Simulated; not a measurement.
The calculation's input:

```
crystal:
  lattice:
    - [3.5421311455, 0.0, 0.0]
    - [-1.7710655727, 3.0675755555, 0.0]
    - [0.0, 0.0, 14.3184386859]
  atoms:
    - { symbol: Mo, position: [0.3333333333, 0.6666666667, 0.25] }
    - { symbol: Mo, position: [0.6666666667, 0.3333333333, 0.75] }
    - { symbol: Te, position: [0.6666666667, 0.3333333333, 0.3754323984] }
    - { symbol: Te, position: [0.6666666667, 0.3333333333, 0.1245676016] }
    - { symbol: Te, position: [0.3333333333, 0.6666666667, 0.8754323984] }
    - { symbol: Te, position: [0.3333333333, 0.6666666667, 0.6245676016] }
kpoints:
  mp_grid: { grid: [12, 12, 2] }
  band_path:
    path:
      - [0.0, 0.0, 0.0]
      - [0.5, 0.0, 0.0]
      - [0.3333333333, 0.3333333333, 0.0]
      - [0.0, 0.0, 0.5]
      - [0.5, 0.0, 0.5]
      - [0.3333333333, 0.3333333333, 0.5]
      - [0.197917, 0.195313, 0.0]
    npoints: 1
hamiltonian:
  xc: pbe
scf:
  occupations: { method: fermi_dirac, width: 0.02 }
  n_extra_bands: 5
output:
  forces: true
  stress: true
  eigenvalues: true
  write_density: true
  write_potential: true
  elf: true
  volumetric_format: npy
```

Run with:

```sh
dft run input.yaml --threads 2 --pin off --max-ram 20275MiB --backend cpu --events-out ev --progress --plain --runs-dir out
```

Below, planes, directions and counts refer to the conventional cell (a = 3.54 Å, b = 3.54 Å, c = 14.32 Å, α = 90.00°, β = 90.00°, γ = 120.00°).

Space group P6₃/mmc; started from the 2H (MoS2) bulk prototype, which need not be the ambient phase; changed on purpose from its base cell (uniaxial z strain +1.0%); computed without spin polarisation.

Computed with an electronic-structure code, DFT, PBE, plane waves, PAW.

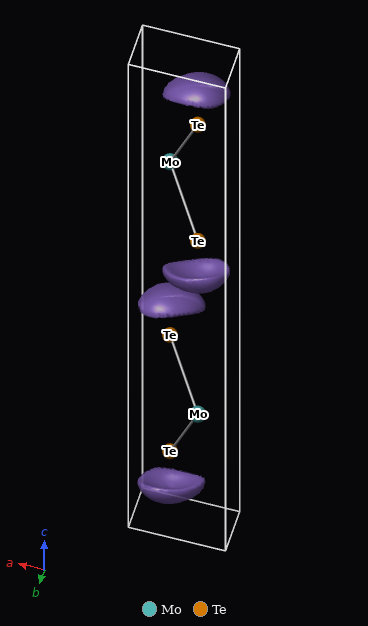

Te₂Mo. Isosurface of the electron localisation function at 0.7 (purple), seen at an oblique angle. Core shells and regions of very low density are left out. Sticks mark near contacts.

Core electrons are frozen (PAW), and the valence fields are smoothed inside the atomic spheres.

Q: Where are the electrons localised?

A: At this value the surface marks out four lobes on Te, pointing away from the bonds (lone pairs), counted in one cell of 6 atoms. Any copies at cell faces, edges or corners count once. Along the contacts the grid gives the following. Te–Mo (2.72 Å): the ELF is about 0.55 at the midpoint.

The PBE single point behind this (6 atoms in its input) took 6.9 s of wall time on 2 threads of AMD EPYC 7R13 (Zen 3), with a peak memory of 0.77 GiB. The host was shared, and the program was a development build.
